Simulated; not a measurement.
# CuO: single-point calculation (part 2 of 3)

The same run, continued: CuO (P-6m2, 2 atoms in the cell); DFT r2SCAN+U, scalar-relativistic, plane waves, PAW, Ueff = 4 eV on Cu atom 1 d, spin-polarised; cutoff 500 eV, 8×8×7 k-mesh, Gaussian smearing of 0.05 eV, collinear spins. The structure was built on a prototype by a generator; it need not be a known phase. It belongs to a series of runs on one base structure; here: natural orbitals of the symmetric run, filled by rank.

Geometry of the input (Å; fractional positions):
```
2.8363  0.0000  0.0000
-1.4182  2.4563  0.0000
0.0000  0.0000  2.7681
Cu 0.0000  0.0000  0.0000
O  0.6667  0.3333  0.5000
```

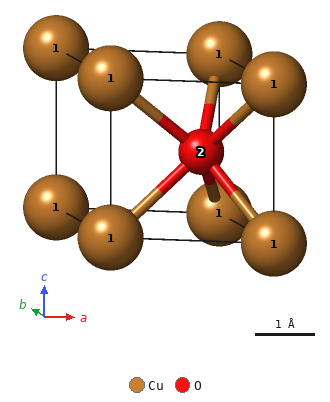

**Figure 1.** The structure as given in the input (ball-and-stick view of the cell of the calculation, seen slightly off an axis; atoms are numbered from 1 in the order of the input).

### Log, continued
```
SCF iter   1: F=—  HF=-7196.242974 eV  |F-HF|=—  |Δ(HF+E_count)|=         —  Δρ=6.42e-2 (↑3.81e-2 ↓6.42e-2)  dr2=4.38e-1  dr2_τ=2.74e-2  dr2_m=2.39e-1  M=1.000 μB ∫|m|=1.022 μB  β_m=0.30  ethr=1.75e-3  ⟨swp⟩=1.0  Hψ=16203  notcnv=0
preconditioner: auto → none  [insulator: Δε(μ)=0.132 eV  Ē_g=17.062 eV  σ=0.050 eV  W_gap=0.94  n_scr=8 (ndim 8)  ℏωp=34.9 eV  f_vac=0.000  D(μ)=0.01/eV (n_scr^D=0)  ε∞_Penn≈5.2]
SCF iter   2: F=—  HF=-7196.536180 eV  |F-HF|=—  |Δ(HF+E_count)|=   2.93e-1  Δρ=4.90e-2 (↑2.28e-2 ↓4.90e-2)  dr2=1.26e-1  dr2_τ=8.13e-3  dr2_m=1.43e-1  M=1.000 μB ∫|m|=1.025 μB  β_m=0.30  ethr=1.75e-3  ⟨swp⟩=2.4  Hψ=4204  notcnv=0  κ⁻¹=1.0e0(r=1)
SCF iter   3: F=—  HF=-7196.696719 eV  |F-HF|=—  |Δ(HF+E_count)|=   1.61e-1  Δρ=3.25e-2 (↑1.90e-2 ↓3.25e-2)  dr2=1.02e-1  dr2_τ=2.44e-3  dr2_m=6.40e-2  M=1.000 μB ∫|m|=1.034 μB  β_m=0.30  ethr=5.02e-4  ⟨swp⟩=2.0  Hψ=4872  notcnv=0  defer=79  κ⁻¹=1.4e-1(r=2)
SCF iter   4: F=—  HF=-7196.801965 eV  |F-HF|=—  |Δ(HF+E_count)|=   1.05e-1  Δρ=1.65e-2 (↑1.29e-2 ↓1.65e-2)  dr2=3.51e-3  dr2_τ=1.11e-3  dr2_m=3.71e-2  M=1.000 μB ∫|m|=1.038 μB  β_m=0.30  ethr=4.09e-4  ⟨swp⟩=2.0  Hψ=4633  notcnv=0  defer=79  κ⁻¹=1.3e-2(r=3)
SCF iter   5: F=—  HF=-7196.836508 eV  |F-HF|=—  |Δ(HF+E_count)|=   3.45e-2  Δρ=1.10e-2 (↑1.10e-2 ↓1.06e-2)  dr2=7.00e-3  dr2_τ=4.34e-4  dr2_m=1.83e-2  M=1.000 μB ∫|m|=1.044 μB  β_m=1.00  ethr=1.40e-5  ⟨swp⟩=2.5  Hψ=6272  notcnv=0  defer=79  κ⁻¹=8.9e-5(r=4)
SCF iter   6: F=—  HF=-7196.851876 eV  |F-HF|=—  |Δ(HF+E_count)|=   1.54e-2  Δρ=2.18e-3 (↑2.18e-3 ↓1.85e-3)  dr2=7.50e-4  dr2_τ=4.78e-5  dr2_m=4.79e-4  M=1.000 μB ∫|m|=1.061 μB  β_m=0.30  ethr=1.40e-5  ⟨swp⟩=2.0  Hψ=5635  notcnv=0  defer=79  κ⁻¹=1.1e-5(r=5)
SCF iter   7: F=—  HF=-7196.863094 eV  |F-HF|=—  |Δ(HF+E_count)|=   1.12e-2  Δρ=1.67e-3 (↑1.64e-3 ↓1.67e-3)  dr2=6.53e-4  dr2_τ=7.62e-6  dr2_m=2.80e-4  M=1.000 μB ∫|m|=1.062 μB  β_m=1.00  ethr=3.00e-6  ⟨swp⟩=2.5  Hψ=5187  notcnv=0  defer=79  κ⁻¹=2.7e-6(r=6)
SCF iter   8: F=—  HF=-7196.868453 eV  |F-HF|=—  |Δ(HF+E_count)|=   5.36e-3  Δρ=7.09e-4 (↑4.23e-4 ↓7.09e-4)  dr2=3.26e-5  dr2_τ=6.40e-6  dr2_m=5.00e-5  M=1.000 μB ∫|m|=1.065 μB  β_m=0.30  ethr=2.61e-6  ⟨swp⟩=2.1  Hψ=4271  notcnv=0  defer=79  κ⁻¹=1.1e-6(r=7)
SCF iter   9: F=—  HF=-7196.871742 eV  |F-HF|=—  |Δ(HF+E_count)|=   3.29e-3  Δρ=4.01e-4 (↑4.01e-4 ↓3.78e-4)  dr2=2.08e-5  dr2_τ=1.02e-6  dr2_m=2.09e-5  M=1.000 μB ∫|m|=1.066 μB  β_m=1.00  ethr=1.30e-7  ⟨swp⟩=2.0  Hψ=5285  notcnv=0  defer=79  κ⁻¹=1.8e-7(r=8)
SCF iter  10: F=—  HF=-7196.873414 eV  |F-HF|=—  |Δ(HF+E_count)|=   1.67e-3  Δρ=4.13e-4 (↑2.22e-4 ↓4.13e-4)  dr2=5.28e-5  dr2_τ=2.39e-7  dr2_m=4.59e-6  M=1.000 μB ∫|m|=1.067 μB  β_m=1.00  ethr=8.30e-8  ⟨swp⟩=2.0  Hψ=4893  notcnv=0  defer=79  κ⁻¹=7.6e-9(r=8)
SCF iter  11: F=—  HF=-7196.874395 eV  |F-HF|=—  |Δ(HF+E_count)|=   9.81e-4  Δρ=1.03e-3 (↑5.08e-4 ↓1.03e-3)  dr2=3.66e-4  dr2_τ=1.87e-6  dr2_m=1.26e-5  M=1.000 μB ∫|m|=1.067 μB  β_m=1.00  ethr=8.30e-8  ⟨swp⟩=2.0  Hψ=4988  notcnv=0  defer=79  κ⁻¹=7.5e-9(r=8)
Mixer restart at iter 11: flushing history
SCF iter  12: F=-7197.029840 eV  HF=-7196.946295 eV  |F-HF|=8.35e-2  |Δ(HF+E_count)|=         —  Δρ=8.08e-3 (↑5.00e-4 ↓8.08e-3)  dr2=8.97e-3  dr2_τ=1.80e-4  dr2_m=3.26e-3  M=1.000 μB ∫|m|=1.064 μB  β_m=0.30  ethr=8.30e-8  ⟨swp⟩=2.1  Hψ=4739  notcnv=0  defer=79
SCF iter  13: F=-7197.044575 eV  HF=-7196.991450 eV  |F-HF|=5.31e-2  |Δ(HF+E_count)|=   4.52e-2  Δρ=7.59e-3 (↑2.82e-3 ↓7.59e-3)  dr2=4.02e-3  dr2_τ=7.64e-5  dr2_m=4.55e-3  M=1.000 μB ∫|m|=1.064 μB  β_m=0.30  ethr=8.30e-8  ⟨swp⟩=3.1  Hψ=6991  notcnv=0  defer=79  κ⁻¹=1.0e0(r=1)
SCF iter  14: F=-7197.046765 eV  HF=-7197.019982 eV  |F-HF|=2.68e-2  |Δ(HF+E_count)|=   2.85e-2  Δρ=5.86e-3 (↑5.86e-3 ↓2.99e-3)  dr2=1.98e-3  dr2_τ=8.66e-5  dr2_m=3.06e-3  M=1.000 μB ∫|m|=1.066 μB  β_m=0.30  ethr=8.30e-8  ⟨swp⟩=3.1  Hψ=7545  notcnv=0  defer=79  κ⁻¹=1.2e-2(r=2)
SCF iter  15: F=-7197.033204 eV  HF=-7197.047557 eV  |F-HF|=1.44e-2  |Δ(HF+E_count)|=   2.76e-2  Δρ=2.27e-2 (↑3.85e-4 ↓2.27e-2)  dr2=7.92e-2  dr2_τ=1.12e-3  dr2_m=2.27e-2  M=1.000 μB ∫|m|=1.061 μB  β_m=0.30  ethr=8.30e-8  ⟨swp⟩=3.1  Hψ=7193  notcnv=0  defer=79  κ⁻¹=7.6e-5(r=3)
SCF iter  16: F=-7196.937528 eV  HF=-7197.095135 eV  |F-HF|=1.58e-1  |Δ(HF+E_count)|=   4.76e-2  Δρ=3.68e-2 (↑4.82e-3 ↓3.68e-2)  dr2=2.66e-1  dr2_τ=1.62e-3  dr2_m=4.54e-2  M=1.000 μB ∫|m|=1.060 μB  β_m=0.30  ethr=8.30e-8  ⟨swp⟩=2.4  Hψ=6359  notcnv=0  defer=79  κ⁻¹=1.4e-5(r=4)
SCF iter  17: F=-7196.836353 eV  HF=-7197.137428 eV  |F-HF|=3.01e-1  |Δ(HF+E_count)|=   4.23e-2  Δρ=4.54e-2 (↑8.29e-3 ↓4.54e-2)  dr2=4.42e-1  dr2_τ=2.07e-3  dr2_m=6.14e-2  M=1.000 μB ∫|m|=1.060 μB  β_m=0.30  ethr=8.30e-8  ⟨swp⟩=2.8  Hψ=6119  notcnv=0  defer=80  κ⁻¹=1.2e-5(r=5)
SCF iter  18: F=-7196.620259 eV  HF=-7197.201120 eV  |F-HF|=5.81e-1  |Δ(HF+E_count)|=   6.37e-2  Δρ=5.82e-2 (↑1.36e-2 ↓5.82e-2)  dr2=7.86e-1  dr2_τ=3.43e-3  dr2_m=8.86e-2  M=1.000 μB ∫|m|=1.061 μB  β_m=0.30  ethr=8.30e-8  ⟨swp⟩=2.8  Hψ=5987  notcnv=0  defer=79  κ⁻¹=1.9e-6(r=6)
SCF iter  19: F=-7196.185053 eV  HF=-7197.311967 eV  |F-HF|=1.13e0  |Δ(HF+E_count)|=   1.11e-1  Δρ=7.60e-2 (↑2.14e-2 ↓7.60e-2)  dr2=1.44e0  dr2_τ=5.81e-3  dr2_m=1.32e-1  M=1.000 μB ∫|m|=1.063 μB  β_m=0.30  ethr=8.30e-8  ⟨swp⟩=2.8  Hψ=6577  notcnv=0  defer=73  κ⁻¹=6.2e-7(r=7)
SCF iter  20: F=-7195.783604 eV  HF=-7197.426731 eV  |F-HF|=1.64e0  |Δ(HF+E_count)|=   1.15e-1  Δρ=8.61e-2 (↑2.92e-2 ↓8.61e-2)  dr2=2.02e0  dr2_τ=6.85e-3  dr2_m=1.44e-1  M=1.000 μB ∫|m|=1.067 μB  β_m=0.30  ethr=8.30e-8  ⟨swp⟩=3.1  Hψ=7210  notcnv=0  defer=74  κ⁻¹=3.3e-7(r=8)
SCF iter  21: F=-7195.445204 eV  HF=-7197.531569 eV  |F-HF|=2.09e0  |Δ(HF+E_count)|=   1.05e-1  Δρ=9.11e-2 (↑3.69e-2 ↓9.11e-2)  dr2=2.48e0  dr2_τ=7.55e-3  dr2_m=1.32e-1  M=1.000 μB ∫|m|=1.073 μB  β_m=0.30  ethr=8.30e-8  ⟨swp⟩=3.1  Hψ=7376  notcnv=0  defer=72  κ⁻¹=2.1e-7(r=8)
SCF iter  22: F=-7195.087549 eV  HF=-7197.638451 eV  |F-HF|=2.55e0  |Δ(HF+E_count)|=   1.07e-1  Δρ=9.51e-2 (↑4.47e-2 ↓9.51e-2)  dr2=2.95e0  dr2_τ=8.40e-3  dr2_m=1.14e-1  M=1.000 μB ∫|m|=1.080 μB  β_m=0.30  ethr=8.30e-8  ⟨swp⟩=3.1  Hψ=7140  notcnv=0  defer=69  κ⁻¹=2.9e-7(r=8)
SCF iter  23: F=-7195.197306 eV  HF=-7197.618801 eV  |F-HF|=2.42e0  |Δ(HF+E_count)|=   1.97e-2  Δρ=8.73e-2 (↑4.80e-2 ↓8.73e-2)  dr2=2.75e0  dr2_τ=7.32e-3  dr2_m=6.99e-2  M=1.000 μB ∫|m|=1.088 μB  β_m=1.20  ethr=8.30e-8  ⟨swp⟩=3.1  Hψ=7577  notcnv=0  defer=71
Mixer restart at iter 23: flushing history
spin-set hold released at iteration 23 (site moments' squared step at or under half its running peak, from the soft ceiling on): the magnetisation degrees of freedom join the quasi-Newton model from the next iteration; the mixer history was flushed
SCF iter  24: F=-7196.394685 eV  HF=-7197.234056 eV  |F-HF|=8.39e-1  |Δ(HF+E_count)|=   3.85e-1  Δρ=7.93e-2 (↑2.30e-2 ↓7.93e-2)  dr2=7.55e-1  dr2_τ=3.07e-2  dr2_m=3.25e-1  M=1.000 μB ∫|m|=1.135 μB  β_m=1.20  ethr=8.30e-8  ⟨swp⟩=4.8  Hψ=12142  notcnv=0  defer=71  κ⁻¹=1.0e0(r=1)
SCF iter  25: F=-7197.115989 eV  HF=-7197.115375 eV  |F-HF|=6.13e-4  |Δ(HF+E_count)|=   1.19e-1  Δρ=1.18e-2 (↑1.16e-2 ↓1.18e-2)  dr2=2.75e-2  dr2_τ=6.86e-4  dr2_m=4.22e-4  M=1.000 μB ∫|m|=1.108 μB  β_m=1.20  ethr=8.30e-8  ⟨swp⟩=4.5  Hψ=11739  notcnv=0  defer=70  κ⁻¹=1.1e-2(r=2)
SCF iter  26: F=-7197.118541 eV  HF=-7197.118698 eV  |F-HF|=1.57e-4  |Δ(HF+E_count)|=   3.32e-3  Δρ=7.88e-3 (↑7.41e-3 ↓7.88e-3)  dr2=1.44e-2  dr2_τ=2.26e-4  dr2_m=4.38e-5  M=1.000 μB ∫|m|=1.107 μB  β_m=1.20  ethr=8.30e-8  ⟨swp⟩=3.0  Hψ=7976  notcnv=0  defer=71  κ⁻¹=6.3e-4(r=3)
SCF iter  27: F=-7197.122126 eV  HF=-7197.121330 eV  |F-HF|=7.96e-4  |Δ(HF+E_count)|=   2.63e-3  Δρ=2.30e-3 (↑7.51e-4 ↓2.30e-3)  dr2=1.26e-3  dr2_τ=1.22e-5  dr2_m=1.77e-4  M=1.000 μB ∫|m|=1.111 μB  β_m=1.20  ethr=8.30e-8  ⟨swp⟩=3.0  Hψ=7692  notcnv=0  defer=71  κ⁻¹=5.6e-5(r=4)
SCF iter  28: F=-7197.122589 eV  HF=-7197.121994 eV  |F-HF|=5.95e-4  |Δ(HF+E_count)|=   6.63e-4  Δρ=1.27e-3 (↑4.46e-4 ↓1.27e-3)  dr2=3.72e-4  dr2_τ=3.36e-6  dr2_m=5.21e-5  M=1.000 μB ∫|m|=1.110 μB  β_m=1.20  ethr=8.30e-8  ⟨swp⟩=2.1  Hψ=5104  notcnv=0  defer=70  κ⁻¹=5.2e-6(r=5)
SCF iter  29: F=-7197.122750 eV  HF=-7197.122602 eV  |F-HF|=1.48e-4  |Δ(HF+E_count)|=   6.08e-4  Δρ=3.67e-4 (↑1.73e-4 ↓3.67e-4)  dr2=2.19e-5  dr2_τ=5.24e-7  dr2_m=4.72e-6  M=1.000 μB ∫|m|=1.110 μB  β_m=1.20  ethr=8.30e-8  ⟨swp⟩=2.0  Hψ=4895  notcnv=0  defer=70  κ⁻¹=2.0e-6(r=6)
SCF iter  30: F=-7197.122783 eV  HF=-7197.122774 eV  |F-HF|=9.27e-6  |Δ(HF+E_count)|=   1.72e-4  Δρ=8.86e-5 (↑7.76e-5 ↓8.86e-5)  dr2=1.55e-6  dr2_τ=3.60e-8  dr2_m=2.27e-7  M=1.000 μB ∫|m|=1.109 μB  β_m=1.20  ethr=8.30e-8  ⟨swp⟩=2.0  Hψ=4943  notcnv=0  defer=70  κ⁻¹=3.1e-7(r=7)
SCF iter  31: F=-7197.122787 eV  HF=-7197.122781 eV  |F-HF|=6.70e-6  |Δ(HF+E_count)|=   6.64e-6  Δρ=7.96e-5 (↑5.93e-5 ↓7.96e-5)  dr2=1.02e-6  dr2_τ=2.19e-8  dr2_m=1.17e-7  M=1.000 μB ∫|m|=1.109 μB  β_m=1.20  ethr=6.20e-9  ⟨swp⟩=2.2  Hψ=4563  notcnv=0  defer=70  κ⁻¹=2.8e-8(r=8)
SCF iter  32: F=-7197.122794 eV  HF=-7197.122789 eV  |F-HF|=4.96e-6  |Δ(HF+E_count)|=   8.80e-6  Δρ=6.13e-5 (↑3.20e-5 ↓6.13e-5)  dr2=3.35e-7  dr2_τ=1.11e-8  dr2_m=1.26e-7  M=1.000 μB ∫|m|=1.109 μB  β_m=1.20  ethr=4.07e-9  ⟨swp⟩=2.1  Hψ=4632  notcnv=0  defer=70  κ⁻¹=1.9e-8(r=8)
SCF iter  33: F=-7197.122797 eV  HF=-7197.122792 eV  |F-HF|=4.89e-6  |Δ(HF+E_count)|=   2.83e-6  Δρ=5.94e-5 (↑2.89e-5 ↓5.94e-5)  dr2=2.93e-7  dr2_τ=1.02e-8  dr2_m=1.17e-7  M=1.000 μB ∫|m|=1.109 μB  β_m=1.20  ethr=1.34e-9  ⟨swp⟩=2.4  Hψ=4421  notcnv=0  defer=69  κ⁻¹=1.4e-7(r=8)
SCF iter  34: F=-7197.122788 eV  HF=-7197.122783 eV  |F-HF|=4.94e-6  |Δ(HF+E_count)|=   9.54e-6  Δρ=6.00e-5 (↑3.32e-5 ↓6.00e-5)  dr2=3.26e-7  dr2_τ=1.13e-8  dr2_m=1.08e-7  M=1.000 μB ∫|m|=1.109 μB  β_m=1.20  ethr=1.17e-9  ⟨swp⟩=2.0  Hψ=4888  notcnv=0  defer=69  κ⁻¹=8.2e-8(r=8)
SCF iter  35: F=-7197.122746 eV  HF=-7197.122741 eV  |F-HF|=4.68e-6  |Δ(HF+E_count)|=   4.17e-5  Δρ=7.24e-5 (↑4.22e-5 ↓7.24e-5)  dr2=4.50e-7  dr2_τ=2.39e-8  dr2_m=1.62e-7  M=1.000 μB ∫|m|=1.109 μB  β_m=1.20  ethr=1.17e-9  ⟨swp⟩=3.1  Hψ=6521  notcnv=0  defer=69  κ⁻¹=2.4e-6(r=8)
SCF iter  36: F=-7197.122678 eV  HF=-7197.122673 eV  |F-HF|=4.71e-6  |Δ(HF+E_count)|=   6.75e-5  Δρ=9.67e-5 (↑4.09e-5 ↓9.67e-5)  dr2=7.47e-7  dr2_τ=3.83e-8  dr2_m=3.78e-7  M=1.000 μB ∫|m|=1.110 μB  β_m=1.20  ethr=1.17e-9  ⟨swp⟩=3.0  Hψ=6952  notcnv=0  defer=69  κ⁻¹=4.5e-6(r=8)
SCF iter  37: F=-7197.122702 eV  HF=-7197.122698 eV  |F-HF|=4.68e-6  |Δ(HF+E_count)|=   2.43e-5  Δρ=1.02e-4 (↑3.97e-5 ↓1.02e-4)  dr2=8.50e-7  dr2_τ=4.10e-8  dr2_m=4.38e-7  M=1.000 μB ∫|m|=1.110 μB  β_m=1.20  ethr=1.17e-9  ⟨swp⟩=2.7  Hψ=5936  notcnv=0  defer=69  κ⁻¹=2.6e-5(r=8)
SCF iter  38: F=-7197.122733 eV  HF=-7197.122729 eV  |F-HF|=4.79e-6  |Δ(HF+E_count)|=   3.08e-5  Δρ=1.05e-4 (↑4.02e-5 ↓1.05e-4)  dr2=9.51e-7  dr2_τ=4.09e-8  dr2_m=4.52e-7  M=1.000 μB ∫|m|=1.110 μB  β_m=1.20  ethr=1.17e-9  ⟨swp⟩=3.5  Hψ=6569  notcnv=0  defer=69  κ⁻¹=5.6e-4(r=8)
SCF iter  39: F=-7197.122771 eV  HF=-7197.122769 eV  |F-HF|=1.89e-6  |Δ(HF+E_count)|=   4.00e-5  Δρ=2.04e-4 (↑4.26e-5 ↓2.04e-4)  dr2=4.69e-6  dr2_τ=1.20e-7  dr2_m=1.83e-6  M=1.000 μB ∫|m|=1.109 μB  β_m=1.20  ethr=1.17e-9  ⟨swp⟩=3.2  Hψ=6575  notcnv=0  defer=69  κ⁻¹=4.2e-4(r=8)
SCF iter  40: F=-7197.122772 eV  HF=-7197.122769 eV  |F-HF|=2.90e-6  |Δ(HF+E_count)|=   7.43e-7  Δρ=1.77e-4 (↑4.01e-5 ↓1.77e-4)  dr2=3.31e-6  dr2_τ=9.70e-8  dr2_m=1.40e-6  M=1.000 μB ∫|m|=1.109 μB  β_m=1.20  ethr=1.17e-9  ⟨swp⟩=2.4  Hψ=4602  notcnv=0  defer=69  κ⁻¹=5.2e-4(r=8)
SCF iter  41: F=-7197.122792 eV  HF=-7197.122789 eV  |F-HF|=2.62e-6  |Δ(HF+E_count)|=   1.99e-5  Δρ=1.89e-4 (↑3.94e-5 ↓1.89e-4)  dr2=3.88e-6  dr2_τ=1.09e-7  dr2_m=1.62e-6  M=1.000 μB ∫|m|=1.109 μB  β_m=1.20  ethr=1.17e-9  ⟨swp⟩=2.3  Hψ=5191  notcnv=0  defer=69  κ⁻¹=1.8e-4(r=8)
SCF iter  42: F=-7197.122461 eV  HF=-7197.122492 eV  |F-HF|=3.08e-5  |Δ(HF+E_count)|=   2.97e-4  Δρ=6.38e-4 (↑4.01e-5 ↓6.38e-4)  dr2=5.73e-5  dr2_τ=1.01e-6  dr2_m=1.85e-5  M=1.000 μB ∫|m|=1.111 μB  β_m=1.20  ethr=1.17e-9  ⟨swp⟩=4.6  Hψ=9023  notcnv=0  defer=69  κ⁻¹=1.1e-5(r=8)
SCF iter  43: F=-7197.121990 eV  HF=-7197.122372 eV  |F-HF|=3.82e-4  |Δ(HF+E_count)|=   1.20e-4  Δρ=2.02e-3 (↑4.14e-5 ↓2.02e-3)  dr2=6.10e-4  dr2_τ=9.92e-6  dr2_m=1.81e-4  M=1.000 μB ∫|m|=1.114 μB  β_m=1.20  ethr=1.17e-9  ⟨swp⟩=4.1  Hψ=9263  notcnv=0  defer=70  κ⁻¹=1.0e-6(r=8)
SCF iter  44: F=-7197.122577 eV  HF=-7197.122575 eV  |F-HF|=1.31e-6  |Δ(HF+E_count)|=   2.03e-4  Δρ=2.55e-4 (↑4.07e-5 ↓2.55e-4)  dr2=7.13e-6  dr2_τ=1.45e-7  dr2_m=2.92e-6  M=1.000 μB ∫|m|=1.111 μB  β_m=1.20  ethr=1.17e-9  ⟨swp⟩=4.6  Hψ=9515  notcnv=0  defer=70  κ⁻¹=4.7e-7(r=8)
SCF iter  45: F=-7197.122505 eV  HF=-7197.122503 eV  |F-HF|=2.30e-6  |Δ(HF+E_count)|=   7.22e-5  Δρ=2.07e-4 (↑4.07e-5 ↓2.07e-4)  dr2=4.40e-6  dr2_τ=8.70e-8  dr2_m=1.89e-6  M=1.000 μB ∫|m|=1.111 μB  β_m=1.20  ethr=1.17e-9  ⟨swp⟩=3.0  Hψ=7289  notcnv=0  defer=68  κ⁻¹=6.1e-7(r=8)
SCF iter  46: F=-7197.122427 eV  HF=-7197.122425 eV  |F-HF|=1.63e-6  |Δ(HF+E_count)|=   7.80e-5  Δρ=8.31e-5 (↑3.13e-5 ↓8.31e-5)  dr2=4.98e-7  dr2_τ=1.17e-8  dr2_m=2.23e-7  M=1.000 μB ∫|m|=1.111 μB  β_m=1.20  ethr=1.17e-9  ⟨swp⟩=3.0  Hψ=6972  notcnv=0  defer=68  κ⁻¹=5.2e-7(r=8)
SCF iter  47: F=-7197.122351 eV  HF=-7197.122387 eV  |F-HF|=3.58e-5  |Δ(HF+E_count)|=   3.81e-5  Δρ=6.36e-4 (↑2.06e-5 ↓6.36e-4)  dr2=5.97e-5  dr2_τ=9.84e-7  dr2_m=1.76e-5  M=1.000 μB ∫|m|=1.112 μB  β_m=1.20  ethr=1.17e-9  ⟨swp⟩=3.3  Hψ=7263  notcnv=0  defer=68  κ⁻¹=5.8e-7(r=8)
SCF iter  48: F=-7197.122271 eV  HF=-7197.122409 eV  |F-HF|=1.38e-4  |Δ(HF+E_count)|=   2.25e-5  Δρ=1.15e-3 (↑1.50e-5 ↓1.15e-3)  dr2=2.10e-4  dr2_τ=3.32e-6  dr2_m=5.81e-5  M=1.000 μB ∫|m|=1.113 μB  β_m=1.20  ethr=1.17e-9  ⟨swp⟩=3.0  Hψ=7133  notcnv=0  defer=68  κ⁻¹=5.8e-7(r=8)
SCF iter  49: F=-7197.122217 eV  HF=-7197.122413 eV  |F-HF|=1.96e-4  |Δ(HF+E_count)|=   3.87e-6  Δρ=1.37e-3 (↑1.48e-5 ↓1.37e-3)  dr2=2.98e-4  dr2_τ=4.71e-6  dr2_m=8.25e-5  M=1.000 μB ∫|m|=1.113 μB  β_m=1.20  ethr=1.17e-9  ⟨swp⟩=3.0  Hψ=6246  notcnv=0  defer=69  κ⁻¹=2.0e-6(r=8)
SCF iter  50: F=-7197.122380 eV  HF=-7197.122391 eV  |F-HF|=1.05e-5  |Δ(HF+E_count)|=   2.26e-5  Δρ=3.29e-4 (↑1.09e-5 ↓3.29e-4)  dr2=1.66e-5  dr2_τ=2.64e-7  dr2_m=4.66e-6  M=1.000 μB ∫|m|=1.112 μB  β_m=1.20  ethr=1.17e-9  ⟨swp⟩=3.1  Hψ=7057  notcnv=0  defer=69  κ⁻¹=5.3e-7(r=8)
SCF iter  51: F=-7197.122389 eV  HF=-7197.122389 eV  |F-HF|=2.31e-7  |Δ(HF+E_count)|=   1.81e-6  Δρ=6.52e-5 (↑5.05e-6 ↓6.52e-5)  dr2=5.58e-7  dr2_τ=9.47e-9  dr2_m=1.83e-7  M=1.000 μB ∫|m|=1.112 μB  β_m=1.20  ethr=1.17e-9  ⟨swp⟩=3.3  Hψ=6683  notcnv=0  defer=68  κ⁻¹=5.0e-7(r=8)
iter 52 did not close the SCF: its close was put off for a magnetic moment that had not settled (scf_convergence_deferred on its scf_iter line)
```

The run behind this (2 atoms in its input) took 58 s of wall time on 2 threads of Arm Neoverse V1, with a peak memory of 0.43 GiB. The command was `dft run input.yaml --threads 2 --pin off --max-ram 3072MiB --backend cpu --events-out ev --progress --plain --runs-dir out`. The host was shared with other jobs. The program was a development build.
